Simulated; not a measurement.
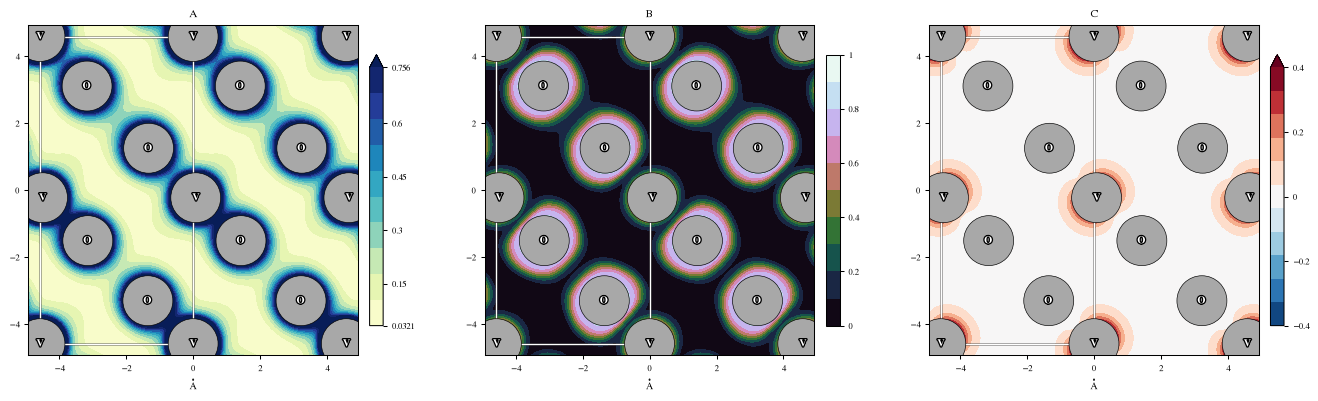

VO₂: 3 fields on the (101) plane of the conventional cell, with unlabelled colour scales. Grey discs cover the atomic cores.

Space group P2₁/c; computed pressure about −4 GPa in this cell; spin-polarised.

Theory: DFT, PBE, plane-wave PAW, default files, scalar-relativistic.

Question: The panels show electron localisation function, spin density and valence pseudo-density in some order. Assign them.

Answer: Panel A: valence pseudo-density. Panel B: electron localisation function. Panel C: spin density (confined to the magnetic sites and close to zero elsewhere). From the grid: V–O (1.87 Å): ρ is about 0.87 e/Å³ halfway; the ELF peaks at about 0.80 in the valence shell of O, 0.6 Å from its nucleus, and is about 0.20 at the midpoint: no localised pair shows between them. V–O (2.04 Å): ρ at the midpoint is about 0.54 e/Å³; the ELF peaks at about 0.85 in the valence shell of O, 0.6 Å from its nucleus, and is about 0.15 at the midpoint: no shared electron pair shows on this line.

Cost: the run behind this (12 atoms in its input) took 3.7 min on 4 threads of AMD EPYC 7B13 (Zen 3), with a peak memory of 2.4 GiB. Command: `dft run input.yaml --threads 4 --pin off --max-ram 8192MiB --backend cpu --events-out ev --progress --plain --runs-dir out`. The host was shared, and the program was a development build.
